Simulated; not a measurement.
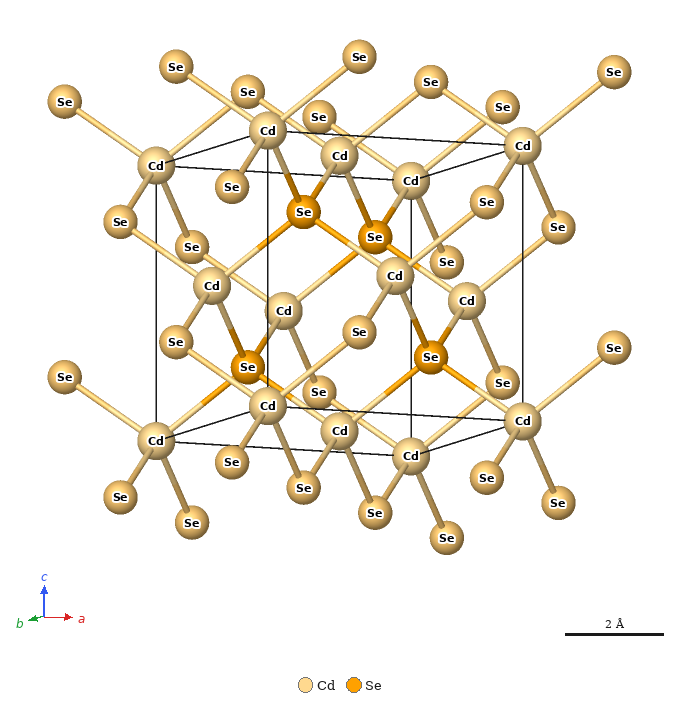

**Figure 1.** The structure (ball-and-stick view of the cell 4 times as large as that of the calculation, set on its symmetry axes, seen at an oblique angle; neighbours outside the cell are drawn fainter). Near neighbours in the crystal (not all of them lie inside the picture): Cd has 4 Se at 2.47 Å; Se has 4 Cd at 2.47 Å.

**CdSe: band-structure calculation**

- system: CdSe (F-43m, 2 atoms in the cell)
- method: DFT, PBE, all-electron LAPW, scalar-relativistic, no spin polarisation

It belongs to a series of runs on one base structure; here: volume scaled by 0.8, LAPW.

What the program printed
```
Cd: projections on atomic orbitals take those of the free atom 1s2 2s2 2p6 3s2 3p6 3d10 4s2 4p6 4d10 5s2, of charge +0.00 (hamiltonian.pseudopotentials.projection_atoms)
Se: projections on atomic orbitals take those of the free atom 1s2 2s2 2p6 3s2 3p6 3d10 4s2 4p4, of charge +0.00 (hamiltonian.pseudopotentials.projection_atoms)
LAPW: plane waves up to 9.178 Å⁻¹, error target 1.0e-3 eV per atom; small_component_spin mean_spin; Se in spheres of 1.193 Å, 24 of its electrons in bands, Dirac shells []; Cd in spheres of 1.275 Å, 30 of its electrons in bands, Dirac shells [] (how accurate: hamiltonian.pseudopotentials.lapw.basis_error, Limitations)
Engine: dft, x86_64-unknown-linux-gnu
Pseudopotentials: kind: all_electron
Pseudopotential: Cd, LAPW, valence charge 30, lapw/all_electron/scalar/gaussian/Cd, Koelling and Harmon's equation, gaussian nucleus
Pseudopotential: Se, LAPW, valence charge 24, lapw/all_electron/scalar/gaussian/Se, Koelling and Harmon's equation, gaussian nucleus
Functional definition: PBE
  parameter kappa = 0.804
  parameter beta = 0.06672455060314922
  exchange = pbe_x(kappa = kappa, mu = beta*pi^2/3)
  correlation = pbe_c(beta = beta)
Crystal: 2 atoms, lattice volume = 46.307 Å³
Basis set: ecut = 320.9204636373804 eV, 609 PW (Γ), exchange–correlation at level 2
Bands: 33, of which v1, the nominal top of the filled ones, is band 27 counted from 1 (26 counted from 0)
Symmetry: 24 space group operations
Space group: F-43m (ITA 216), of the structure as read, at distance tolerance 3.6e-5 Å
k-points: 29 of 512 (time reversal used)
Non-local potential: Cd, projectors of the file, none
Non-local potential: Se, projectors of the file, none
Initial density: superposition of atomic densities (chi_scale 0.1, normalization cell, long waves kept (reshape's long-wave potential 0.00 eV rms))
Initial wavefunctions: plane waves of lowest kinetic energy (no species holds an atomic orbital)
Functional: x = pbe(κ = 0.804, μ = 0.2195149727645171), c = pbe(β = 0.06672455060314922)
iter 1 solved again at ethr=1.73e-3 eV; its pass at ethr=1.00e-1 eV (dr2=9.32e-1 eV) is discarded
SCF iter   1: F=—  HF=-218362.089919 eV  |F-HF|=—  |Δ(HF+E_count)|=         —  Δρ=3.30e-2  dr2=9.34e-1  ethr=1.73e-3  ⟨swp⟩=2.0  Hψ=5872  notcnv=0
preconditioner: auto → none  [insulator: Δε(μ)=1.294 eV  Ē_g=14.402 eV  σ=0.030 eV  W_gap=1.00  n_scr=14 (ndim 8)  ℏωp=23.2 eV  f_vac=0.213  D(μ)=0.00/eV (n_scr^D=0)  ε∞_Penn≈3.6]
iter 2 solved again at ethr=3.24e-5 eV; its pass at ethr=1.73e-3 eV (dr2=1.75e-2 eV) is discarded
SCF iter   2: F=—  HF=-218361.747476 eV  |F-HF|=—  |Δ(HF+E_count)|=   3.42e-1  Δρ=7.57e-3  dr2=1.75e-2  ethr=3.24e-5  ⟨swp⟩=2.0  Hψ=4862  notcnv=0
SCF iter   3: F=—  HF=-218361.718005 eV  |F-HF|=—  |Δ(HF+E_count)|=   2.95e-2  Δρ=4.65e-3  dr2=9.58e-3  ethr=3.24e-5  ⟨swp⟩=2.0  Hψ=2901  notcnv=0
SCF iter   4: F=—  HF=-218361.717312 eV  |F-HF|=—  |Δ(HF+E_count)|=   6.93e-4  Δρ=1.88e-3  dr2=1.70e-3  ethr=1.77e-5  ⟨swp⟩=2.0  Hψ=2781  notcnv=0
SCF iter   5: F=—  HF=-218361.717454 eV  |F-HF|=—  |Δ(HF+E_count)|=   1.41e-4  Δρ=3.24e-4  dr2=3.70e-5  ethr=3.15e-6  ⟨swp⟩=2.0  Hψ=2766  notcnv=0
SCF iter   6: F=—  HF=-218361.717463 eV  |F-HF|=—  |Δ(HF+E_count)|=   9.56e-6  Δρ=6.37e-5  dr2=1.50e-6  ethr=6.85e-8  ⟨swp⟩=2.9  Hψ=2759  notcnv=0
SCF iter   7: F=-218361.717467 eV  HF=-218361.717467 eV  |F-HF|=6.30e-8  |Δ(HF+E_count)|=   3.58e-6  Δρ=7.86e-6  dr2=2.47e-8  ethr=2.79e-9  ⟨swp⟩=3.0  Hψ=2884  notcnv=0
SCF 1 converged in 7 iterations: F = -218361.717467 eV  dr2 = 2.47e-8
NSCF: frozen V_eff on 43 k-points
SCF converged after 7 iterations
Free energy (F): -218361.717467 eV
Harris-Foulkes:  -218361.717467 eV  (|F-HF|=6.30e-8)
Internal energy: -218361.717467 eV  (E = F + TS)
E sigma→0 (E₀):  -218361.717467 eV
Fermi energy:    11.997362 eV
--- Per-component energies (eV) ---
  E_band       = -5754.260213
  E_kinetic    = 227186.371656
  E_xc         = -6608.804972
  E_electrostatic = -438939.284151  (all electrons and nuclei)
  E_smearing   = -0.000000  (= −TS)
  E_closure    = 0.000000  (closes the sum)
  E_atoms      = -218356.868614  (free atoms, spherical and without spin; not in F)
  Σ components = -218361.717467   (vs F -218361.717467, Δ=0.00e0)
  Basis errors (estimates in eV, not in F): energy 4.3e-4 per atom: plane waves 3.9e-4 (2.3e-4 summed), levels above the bands 2.7e-144, relativity 5.7e-8, radial functions 4.1e-5, core shells 7.9e-8; eigenvalues (radial functions only) 1.4e-6; not estimated: angular momenta, meshes, grids; target (lapw.basis_error) 1.0e-3; muffin-tin radii Se 1.193 Å, Cd 1.275 Å
--- Forces (eV/Å), atoms counted from 1 ---
  atom   1  Cd    -0.00000000     0.00000000     0.00000000
  atom   2  Se     0.00000000    -0.00000000    -0.00000000
  max |Σ_I F_I| component: 8.33e-17 eV/Å
--- Stress (GPa, compression-positive) ---
       20.128048      -0.000000      -0.000000
       -0.000000      20.128048       0.000000
       -0.000000       0.000000      20.128048
  P = ⅓ Tr σ = 20.1280 GPa (201.280 kbar)
--- Band table (eV; the first three rows and the last of 29) ---
  k-point 0: bands = ["-378.0639", "-378.0639", "-378.0622", "-378.0622", "-378.0622", "-195.9969", "-135.4655", "-135.4655", "-135.4655", "-90.7141", "-51.7885", "-51.7885", "-51.7885", "-35.6943", "-35.6943", "-35.6943", "-35.6874", "-35.6874", "-2.4222", "2.6603", "2.6603", "2.6603", "3.2888", "3.2888", "11.4877", "11.4877", "11.4877", "12.4737", "17.3561", "17.3561", "17.3561", "22.0450", "23.0643"]
  k-point 1: bands = ["-378.0639", "-378.0639", "-378.0622", "-378.0622", "-378.0622", "-195.9969", "-135.4655", "-135.4655", "-135.4655", "-90.7141", "-51.7886", "-51.7885", "-51.7885", "-35.6944", "-35.6943", "-35.6943", "-35.6874", "-35.6874", "-2.3401", "2.6885", "2.6885", "2.7141", "3.2865", "3.2865", "10.1250", "11.3039", "11.3039", "13.4681", "17.2252", "17.6187", "17.6187", "22.0540", "22.0540"]
  k-point 2: bands = ["-378.0639", "-378.0639", "-378.0622", "-378.0622", "-378.0622", "-195.9969", "-135.4655", "-135.4655", "-135.4655", "-90.7141", "-51.7890", "-51.7886", "-51.7886", "-35.6945", "-35.6943", "-35.6943", "-35.6874", "-35.6874", "-2.1383", "2.7499", "2.7499", "2.9255", "3.2907", "3.2907", "8.2784", "10.9061", "10.9061", "14.0930", "17.7077", "17.9965", "17.9965", "21.7883", "21.7883"]
  k-point 28: bands = ["-378.0639", "-378.0639", "-378.0622", "-378.0622", "-378.0622", "-195.9969", "-135.4655", "-135.4655", "-135.4655", "-90.7140", "-51.7892", "-51.7891", "-51.7888", "-35.6947", "-35.6945", "-35.6943", "-35.6874", "-35.6873", "-1.6704", "2.9307", "2.9922", "3.2327", "3.2779", "4.1014", "6.4654", "8.3004", "8.4522", "16.6306", "17.3286", "18.2729", "19.0315", "23.3789", "24.8445"]
--- Löwdin populations: 2 sites ---
  site symbol       q [e]
     0     Cd     46.7098
     1     Se     35.0829
  spilling = 0.002529 (of n_electrons = 82.000000)
```

File populations.tsv
```
# site	symbol	l	j	q
# orbitals = lowdin
# n_electrons = 82.000000
# spilling = 0.002529
# projection_atom_Cd: 1s2 2s2 2p6 3s2 3p6 3d10 4s2 4p6 4d10 5s2
# projection_atom_Se: 1s2 2s2 2p6 3s2 3p6 3d10 4s2 4p4
0	Cd	0_1S	-	1.999999
0	Cd	0_2S	-	1.999961
0	Cd	0_3S	-	1.999378
0	Cd	0_4S	-	1.989805
0	Cd	0_5S	-	0.753392
0	Cd	1_2P	-	6.000000
0	Cd	1_3P	-	5.999994
0	Cd	1_4P	-	5.999203
0	Cd	2_3D	-	10.000000
0	Cd	2_4D	-	9.968024
1	Se	0_1S	-	1.999998
1	Se	0_2S	-	1.999891
1	Se	0_3S	-	1.997628
1	Se	0_4S	-	1.866742
1	Se	1_2P	-	5.999998
1	Se	1_3P	-	5.999446
1	Se	1_4P	-	5.219473
1	Se	2_3D	-	9.999698
```

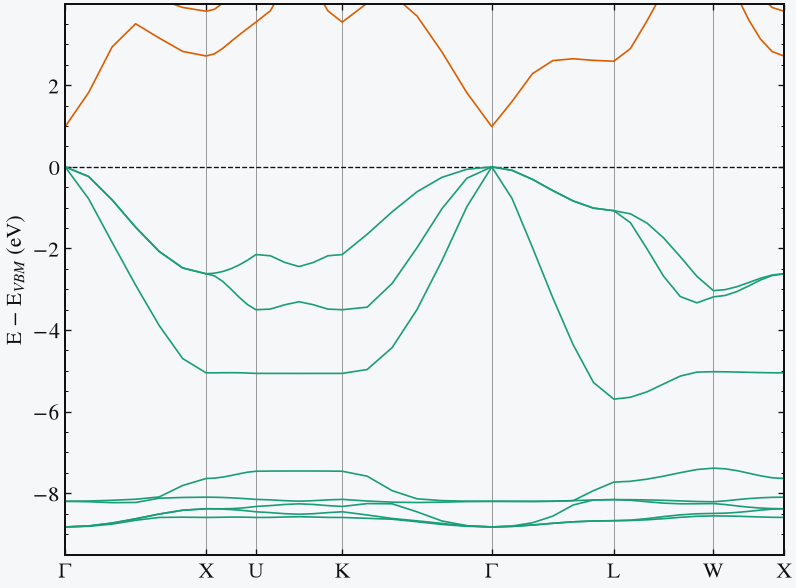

**Figure 2.** Band structure along Γ–X–U–K–Γ–L–W–X, with energies from the valence-band top. There is a gap of 0.99 eV on this path, direct, at Γ.

This output came from the following input.

The input
```yaml
crystal:
  lattice:
    - [0.0, 2.8501873023, 2.8501873023]
    - [2.8501873023, 0.0, 2.8501873023]
    - [2.8501873023, 2.8501873023, 0.0]
  atoms:
    - { symbol: Cd, position: [0.0, 0.0, 0.0] }
    - { symbol: Se, position: [0.25, 0.25, 0.25] }
kpoints:
  mp_grid: { grid: [8, 8, 8] }
  band_path:
    path:
      - [0.0, 0.0, 0.0]
      - [-0.5, -0.5, 0.0]
      - [-0.375, -0.375, 0.25]
      - [-0.375, 0.0, 0.375]
      - [0.0, 0.0, 0.0]
      - [0.0, 0.0, 0.5]
      - [-0.5, -0.25, 0.25]
      - [-0.5, -0.5, 0.0]
    npoints: 6
scf:
  occupations: { method: fermi_dirac, width: 0.03 }
hamiltonian:
  xc: pbe
  pseudopotentials: { kind: all_electron, lapw: { basis_error: 0.001 } }
output:
  forces: true
  stress: true
  eigenvalues: true
  populations: true
```

Command:
```bash
dft run input.yaml --threads 1 --pin off --max-ram 2048MiB --backend cpu --events-out ev --progress --plain --runs-dir out
```

Summary

| quantity | value |
| --- | --- |
| outcome | converged |
| space group (tolerance 0.01 Å) | F-43m (216) |
| electrons in bands | 54 |
| free energy | −218361.7175 eV |
| Fermi energy | 11.997 eV |
| pressure | 20.13 GPa |
| electronic character | gap of 0.99 eV |
| largest force (length of the vector) | under 0.001 eV/Å |
| hardware | 1 thread of Intel Xeon @ 2.50GHz (Skylake/Cascade Lake), 64 GiB of memory available, shared host |
| wall time | 24 s |
| peak memory | 0.37 GiB |

Notes

The cell is under a pressure of 20 GPa at this level, so it is not at its volume of zero pressure.
